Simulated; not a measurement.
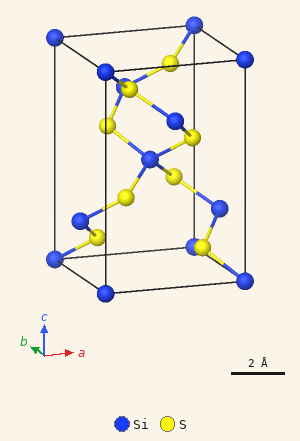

Phonons of a crystal of SiS2 (a generated structure), at the zone centre. Style: ball-and-stick. Shown: the conventional cell (2 times the calculation's cell), slightly off an axis. Lengths and directions refer to the drawn axes.

Theory: DFT PBE, scalar-relativistic, plane waves, PAW.

The input:
```yaml
crystal:
  lattice:
    - [-2.8265738495, 2.8265738495, 4.3573490233]
    - [2.8265738495, -2.8265738495, 4.3573490233]
    - [2.8265738495, 2.8265738495, -4.3573490233]
  atoms:
    - { symbol: Si, position: [0.75, 0.25, 0.5] }
    - { symbol: Si, position: [0.0, 0.0, 0.0] }
    - { symbol: S, position: [0.6614030867, 0.625, 0.5364030867] }
    - { symbol: S, position: [0.0885969133, 0.125, 0.4635969133] }
    - { symbol: S, position: [0.875, 0.3385969133, 0.9635969133] }
    - { symbol: S, position: [0.375, 0.9114030867, 0.0364030867] }
basis:
  ecutwfc: 420
kpoints:
  mp_grid: { grid: [6, 6, 6] }
hamiltonian:
  xc: pbe
scf:
  occupations: { method: fixed }
output:
  eigenvalues: true
phonons:
  method: dfpt
  dielectric: true
  rigid_motions: translations
  eigenvectors: true
  qmesh: [2, 2, 2]
  temperatures: { t_max: 1000, t_step: 100 }
  qpath:
    path:
      - [[0.0, 0.0, 0.0], [0.0, 0.0, 0.5], [0.25, 0.25, 0.25], [0.0, 0.5, 0.0], [0.0, 0.0, 0.0], [0.5, 0.5, -0.5], [0.35520006, 0.64479994, -0.35520006]]
      - [[-0.35520006, 0.35520006, 0.35520006], [0.0, 0.0, 0.0]]
      - [[0.0, 0.0, 0.5], [-0.21040012, 0.21040012, 0.5]]
      - [[0.5, 0.5, -0.21040012], [0.5, 0.5, -0.5]]
    npoints: 8
```

Launched with:
```bash
dft run input.yaml --threads 1 --pin off --max-ram 2560MiB --backend cpu --events-out ev --progress --plain --runs-dir out
```

Frequencies are those without the non-analytic (LO–TO) term.

**Which optical modes does it have, at what frequencies, and is it stable there?**

The calculation's cell holds 6 atoms, so there are 15 optical modes, in 11 levels. The optical modes span 4E + 2A₂ + 2B₂ + 2B₁ + A₁. No level is unstable.

| level | symmetry | frequency (cm⁻¹) | activity |
| --- | --- | --- | --- |
| 1 | E | 111 | infrared- and Raman-active |
| 2 | A₂ | 163 | silent |
| 3 | B₂ | 197 | infrared- and Raman-active |
| 4 | E | 232 | infrared- and Raman-active |
| 5 | B₁ | 274 | Raman-active |
| 6 | A₁ | 298 | Raman-active |
| 7 | A₂ | 395 | silent |
| 8 | B₂ | 440 | infrared- and Raman-active |
| 9 | B₁ | 466 | Raman-active |
| 10 | E | 475 | infrared- and Raman-active |
| 11 | E | 526 | infrared- and Raman-active |

The displacement patterns (one member of each degenerate set), 6 of the levels:

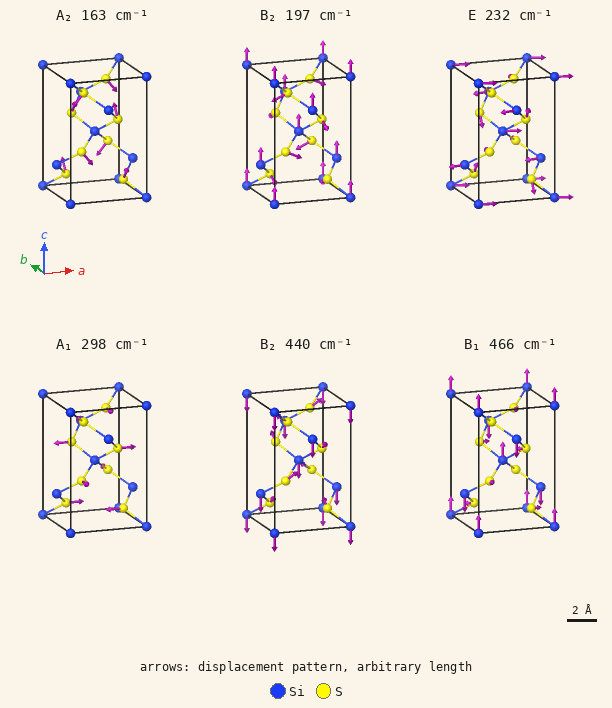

The PBE phonon run behind this took 13 min (wall time) on one thread of Arm Neoverse V2, with a peak memory of 1.6 GiB. The host was shared with other jobs. The program was a development build.
